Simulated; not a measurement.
## Electronic structure of MgO in real space

Input file:

```
crystal:
  lattice:
    - [0.0210216742, 2.12318909, 2.12318909]
    - [2.12318909, 0.0210216742, 2.12318909]
    - [2.12318909, 2.12318909, 0.0210216742]
  atoms:
    - { symbol: Mg, position: [0.0, 0.0, 0.0] }
    - { symbol: O, position: [0.5, 0.5, 0.5] }
kpoints:
  mp_grid: { grid: [10, 10, 10] }
  band_path:
    path:
      - [0.0, 0.0, 0.0]
      - [0.5, 0.0, 0.5]
      - [0.625, 0.25, 0.625]
      - [0.375, 0.375, 0.75]
      - [0.5, 0.5, 0.5]
      - [0.5, 0.25, 0.75]
    npoints: 1
hamiltonian:
  xc: r2scan
scf:
  occupations: { method: fixed }
  n_extra_bands: 4
output:
  forces: true
  stress: true
  eigenvalues: true
  write_density: true
  write_potential: true
  elf: true
  volumetric_format: npy
```

Command:

```sh
dft run input.yaml --threads 4 --pin off --max-ram 4608MiB --backend cpu --events-out ev --progress --plain --runs-dir out
```

Below, planes, directions and counts refer to the conventional cell (a = 2.97 Å, b = 2.97 Å, c = 7.39 Å, α = 90.00°, β = 90.00°, γ = 120.00°).

Space group R-3m; started from the rocksalt prototype, which need not be the ambient phase; changed on purpose from its base cell (shear 111 strain +1.5%); computed pressure about −2 GPa in this cell.

These are results of an electronic-structure code, DFT, r2SCAN, plane waves, PAW, not measurements.

Core electrons are frozen (PAW), and the valence fields are smoothed inside the atomic spheres.

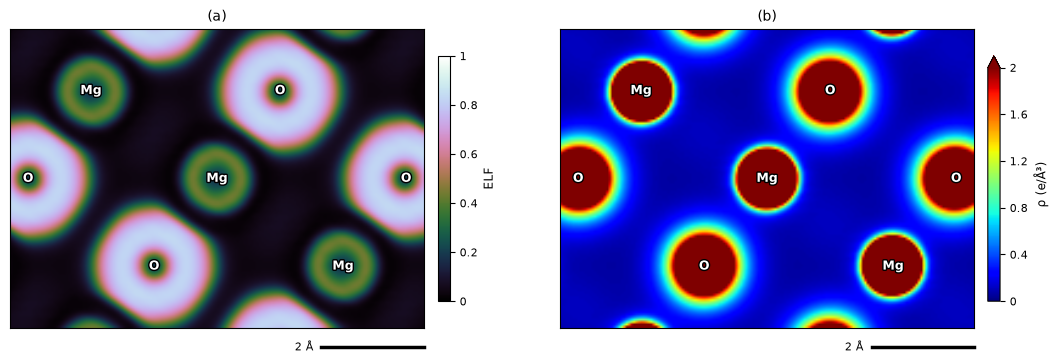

Figure 1. (a) ELF; (b) valence charge density (pseudo) on the (110) plane of the conventional cell.

### Describe what can be read from this map.

Atoms in the plane: Mg and O.
Mg–O (2.11 Å): the density is about 0.33 e/Å³ at the midpoint; the ELF peaks at about 0.85 in the valence shell of O, 0.6 Å from its nucleus, and is about 0.35 at the midpoint: an ionic contact with no shared pair.
Between the atoms the lowest density in this plane is 0.06 e/Å³.

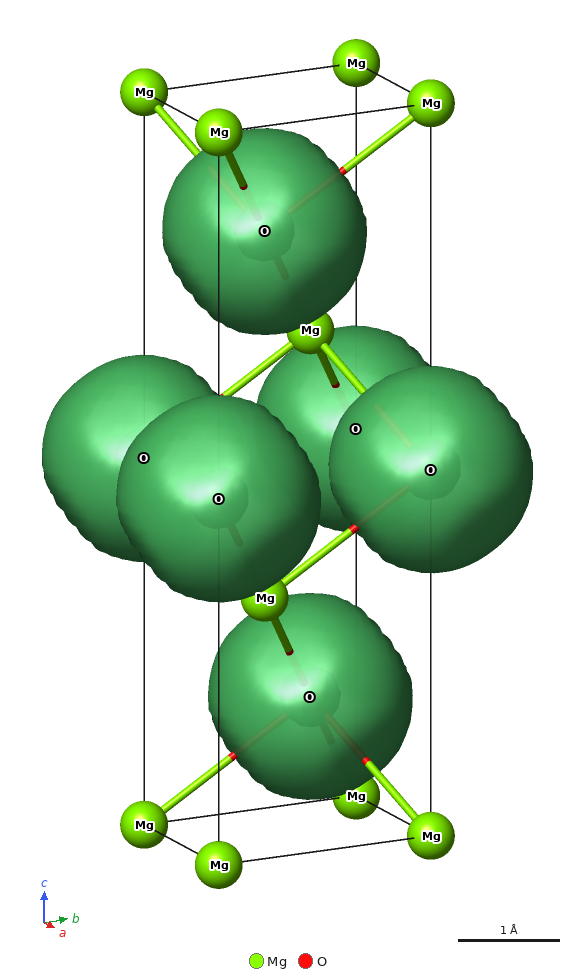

Figure 2. Isosurface of the electron localisation function at 0.6 (green), seen slightly off an axis. Only the valence region is drawn (cores and ρ < 0.01 e/Å³ removed). Sticks mark near contacts.

### Identify the bonds, lone pairs and shells in this picture.

The ELF exceeds this value in three regions wrapped around O (the valence shell of each), counted in one cell of 6 atoms. Regions shared between cells count once.

### Does the calculation make it a metal, or give it a gap?

It is gapped, with a Kohn–Sham gap of 5.5 eV at the computed k-points (the band edges may lie off the mesh, which would make the gap smaller).

Run time: the r2SCAN single point behind this (2 atoms in its input) took 0.99 s of wall time on 4 threads of Intel Xeon Platinum 8488C (Sapphire Rapids), with a peak memory of 0.43 GiB. The host was shared, so the time is rough. The program was a development build.
